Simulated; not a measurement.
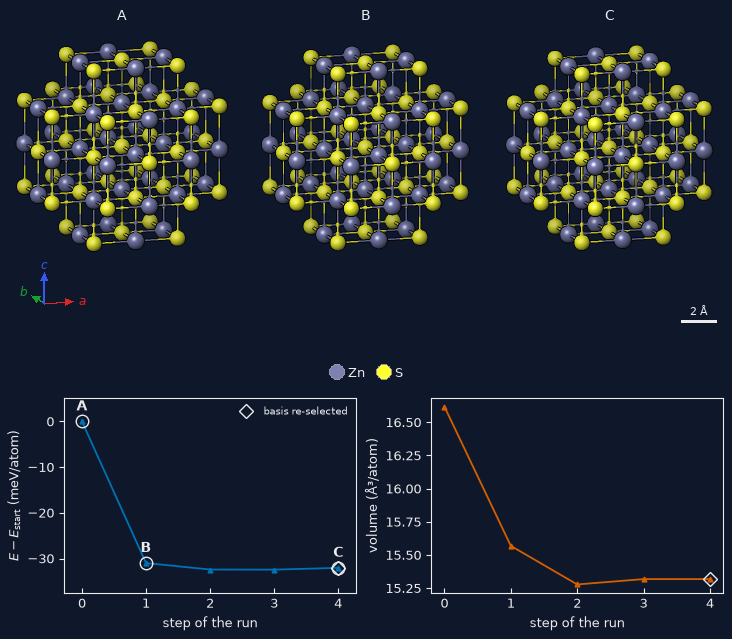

Frames of a relaxation of a crystal of ZnS (built on the rocksalt type), marked on the history of the run. Style: ball-and-stick. Shown: the conventional cell (4 times the calculation's cell), slightly off an axis. Lengths and directions refer to the drawn axes.

The calculation used an electronic-structure code, DFT, LDA, plane waves, PAW.

The input:
```yaml
crystal:
  lattice:
    - [0.0, 2.5518826682, 2.5518826682]
    - [2.5518826682, 0.0, 2.5518826682]
    - [2.5518826682, 2.5518826682, 0.0]
  atoms:
    - { symbol: Zn, position: [0.0, 0.0, 0.0] }
    - { symbol: S, position: [0.5, 0.5, 0.5] }
kpoints:
  mp_grid: { grid: [8, 8, 8] }
hamiltonian:
  xc: lda
scf:
  occupations: { method: fermi_dirac, width: 0.02 }
relax:
  f_tol: 0.005
  cell: {}
```

Launched with:
```bash
dft run input.yaml --threads 2 --pin off --max-ram 2211MiB --backend cpu --events-out ev --progress --plain --runs-dir out
```

> What happens along the run?

No atom moves by more than 0.005 Å relative to the cell. Cell: a = b = c 5.104 → 4.967 Å (−2.7 %). Volume −7.8 %. Near-neighbour distances that change, for instance: Zn1–S2 2.552 → 2.484 Å. The space group stays Fm-3m (No. 225). Over 3 accepted moves (4 points after the start) the energy falls by 32.0 meV per atom. All forces vanish by symmetry, so only the cell relaxes. The pressure goes from −7.32 to −0.02 GPa. At 1 point the geometry stayed and the basis and grid were re-selected for the new cell (energy shift of 0.4 meV per atom at most each time). The run took of the order of 3 core-seconds on a shared host. Energy changes below include the shifts from bases selected anew. From step 0 to 1: volume −6.3 %, energy −31.0 meV per atom. From step 1 to 4: volume −1.6 %, energy −1.1 meV per atom.
